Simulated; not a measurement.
Al3GaN4

```
CELL_PARAMETERS angstrom
4.12248 0.00000 0.00000
0.00000 4.12248 0.00000
0.00000 0.00000 8.25533
ATOMIC_POSITIONS crystal
Al 0.00000 0.00000 0.50000
Al 0.50000 0.50000 0.00000
Al 0.50000 0.00000 0.25000
Al 0.00000 0.50000 0.75000
Al 0.00000 0.50000 0.25000
Al 0.50000 0.00000 0.75000
Ga 0.00000 0.00000 0.00000
Ga 0.50000 0.50000 0.50000
N 0.00000 0.00000 0.74382
N 0.50000 0.50000 0.24382
N 0.00000 0.00000 0.25618
N 0.50000 0.50000 0.75618
N 0.00000 0.50000 0.00000
N 0.50000 0.00000 0.50000
N 0.50000 0.00000 0.00000
N 0.00000 0.50000 0.50000
```

Space group I4/mmm; a structure generated by program, which may or may not match a known phase.

These are results of DFT PBE, scalar-relativistic, plane waves, PAW, not measurements.

The density is the valence pseudo-density of a PAW calculation; it isn't the true density close to the nuclei.

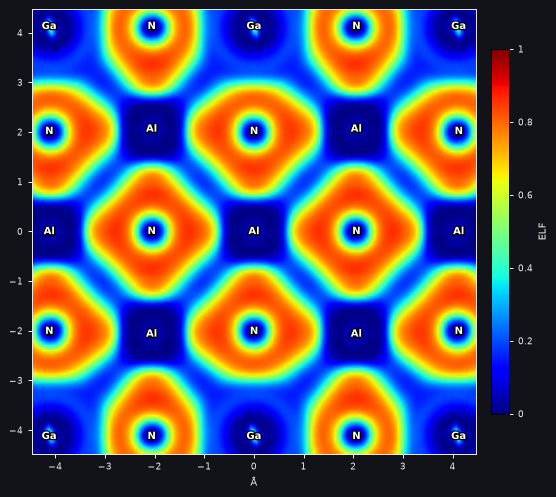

Figure 1. Electron localisation function on the (010) plane of the conventional cell.

Question: What do the fields say about this system?

Answer: The section cuts through Al, Ga and N sites.
Al–N (2.01 Å): the ELF peaks at about 0.85 in the valence shell of N, 0.7 Å from its nucleus, and is about 0.80 at the midpoint.
Ga–N (2.06 Å): the ELF peaks at about 0.80 in the valence shell of N, 0.7 Å from its nucleus, and is about 0.35 at the midpoint.
Al–N (2.06 Å): the ELF peaks at about 0.85 in the valence shell of N, 0.7 Å from its nucleus, and is about 0.80 at the midpoint.
Ga–N (2.11 Å): the ELF peaks at about 0.80 in the valence shell of N, 0.7 Å from its nucleus, and is about 0.35 at the midpoint.

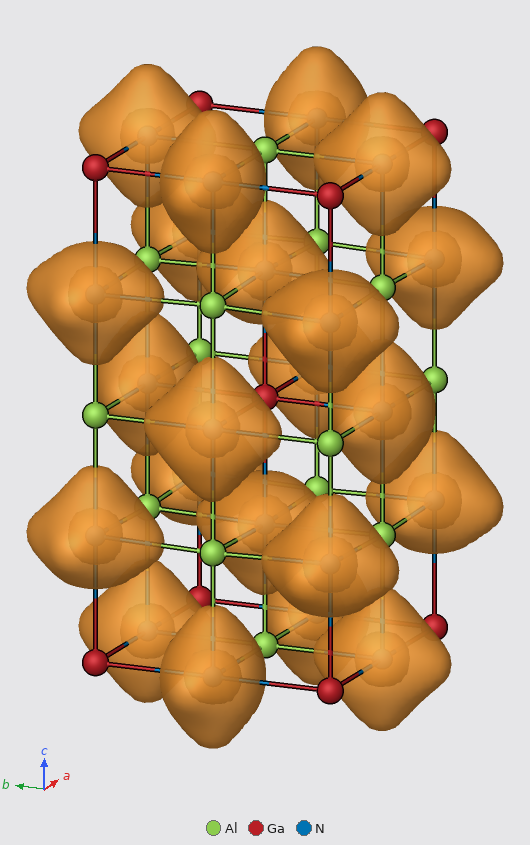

Figure 2. Isosurface of the electron localisation function at 0.7 (orange), seen at an oblique angle. Only the valence region is drawn (cores and ρ < 0.01 e/Å³ removed). Sticks mark near contacts.

Question: Identify the bonds, lone pairs and shells in this picture.

Answer: At this value the surface marks out eight regions on N in which the atom's valence shell and bonds are merged, counted in one cell of 16 atoms. Any copies at cell faces, edges or corners count once.

Question: Does the calculation give a band gap?

Answer: It is gapped, with a Kohn–Sham gap of 2.3 eV on the k-point mesh (the band edges may lie off the mesh, which would make the gap smaller).

Cost: the PBE cell relaxation behind this (8 atoms in its input) took 59 s of wall time on one thread of Intel Xeon at 2.5 GHz (Skylake/Cascade Lake), with a peak memory of 0.51 GiB. Launch command: `dft run input.yaml --threads 1 --pin off --max-ram 2560MiB --backend cpu --events-out ev --progress --plain --runs-dir out`. The host was shared with other jobs. The program was a development build.
